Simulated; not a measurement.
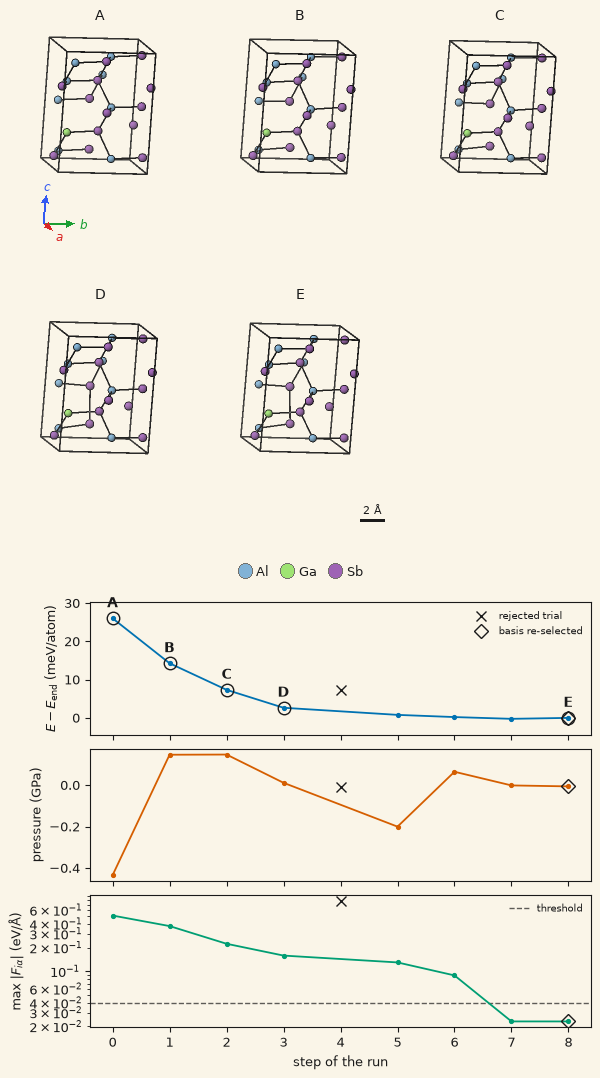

Frames of a relaxation of crystalline Al8GaSb10 (a generated structure, set up in P1) (coarse preliminary run), marked on the history of the run. The picture is a ball-and-stick view of the cell of the calculation, reduced to other axes (origin shifted), seen slightly off an axis. Lengths and directions refer to the drawn axes.

Case: 1 of 2 Ga atoms taken out at random.

Level of theory: DFT PBE, scalar-relativistic, plane waves, PAW. Set-up: plane-wave cutoff 420 eV; k-point mesh 2 × 2 × 2; occupations gaussian; smearing width 0.1 eV; mesh shifted by (0.5, 0.5, 0.5); no spin polarisation; cell and atoms relaxed; force threshold 0.04 eV/Å; at most 50 steps.

Describe the path.

A Sb atom moves most relative to the cell: 0.47 Å along [1 0 −2]. Largest moves by element: Sb 0.47 Å, Al 0.31 Å, Ga 0.06 Å. The volume changes by −5.3 %, with a 7.621 → 7.703 Å (+1.1 %), b 7.621 → 7.678 Å (+0.8 %), c 11.643 → 11.090 Å (−4.7 %), α 83.7° → 82.5°, β 70.9° → 69.6°, γ 70.6° → 68.2°. Some distances before and after: Sb–Sb 4.360 → 3.197 Å, Ga–Sb 2.692 → 2.810 Å, Al–Sb 2.711 → 2.807 Å, Ga–Sb 2.704 → 2.792 Å. New near contacts form, among them: Sb–Sb (4.36 → 3.20 Å). Among the angles between lasting bonds that change: Al–Sb–Al 108.9° → 90.3°, Sb–Ga–Sb 110.8° → 122.9°, Al–Sb–Al 109.2° → 98.3°. The space group stays P1 (No. 1). Over 6 accepted moves (8 points after the start) the energy falls by 26.0 meV per atom. The largest force component goes from 0.51 to 0.023 eV/Å. Pressure: −0.43 GPa at the start and −0.01 GPa at the end. The line search rejected the trial step at point 4 of the run, counted from 0. The SCF was repeated once at an unchanged geometry on a basis and grid sized afresh for the cell, which shifted the energy by 0.2 meV per atom at most. The run took 59 s on 4 threads of Intel(R) Xeon(R) 6975P-C (Granite Rapids), with other jobs on the host, peak memory 1.6 GiB. Energy changes below include the shifts from bases selected anew. From step 0 to 1: a Sb atom moves most (0.19 Å), volume −3.2 %, energy −11.8 meV per atom. From step 1 to 2: a Sb atom moves most (0.14 Å), volume −1.4 %, energy −6.9 meV per atom. From step 2 to 3: a Sb atom moves most (0.18 Å), volume −0.8 %, energy −4.7 meV per atom. From step 3 to 8: a Sb atom moves most (0.08 Å), volume +0.1 %, energy −2.6 meV per atom.

```json
{"step": "0", "E − E(0), meV/atom": "0.00", "largest force component, eV/Å": "0.5119", "pressure, GPa": "-0.43", "volume, Å³/atom": "31.710", "note": ""}
{"step": "1", "E − E(0), meV/atom": "-11.75", "largest force component, eV/Å": "0.3762", "pressure, GPa": "0.15", "volume, Å³/atom": "30.698", "note": ""}
{"step": "2", "E − E(0), meV/atom": "-18.70", "largest force component, eV/Å": "0.2243", "pressure, GPa": "0.15", "volume, Å³/atom": "30.255", "note": ""}
{"step": "3", "E − E(0), meV/atom": "-23.39", "largest force component, eV/Å": "0.1588", "pressure, GPa": "0.01", "volume, Å³/atom": "30.005", "note": ""}
{"step": "4", "E − E(0), meV/atom": "-18.83", "largest force component, eV/Å": "0.7869", "pressure, GPa": "-0.01", "volume, Å³/atom": "29.864", "note": "rejected"}
{"step": "5", "E − E(0), meV/atom": "-25.25", "largest force component, eV/Å": "0.1300", "pressure, GPa": "-0.20", "volume, Å³/atom": "30.260", "note": ""}
{"step": "6", "E − E(0), meV/atom": "-25.82", "largest force component, eV/Å": "0.0889", "pressure, GPa": "0.06", "volume, Å³/atom": "29.957", "note": ""}
{"step": "7", "E − E(0), meV/atom": "-26.28", "largest force component, eV/Å": "0.0232", "pressure, GPa": "0.00", "volume, Å³/atom": "30.041", "note": ""}
{"step": "8", "E − E(0), meV/atom": "-26.04", "largest force component, eV/Å": "0.0232", "pressure, GPa": "-0.01", "volume, Å³/atom": "30.041", "note": "same geometry, new basis"}
```

Limits of the set-up: the k-point mesh may be coarse for a cell with partly filled bands.
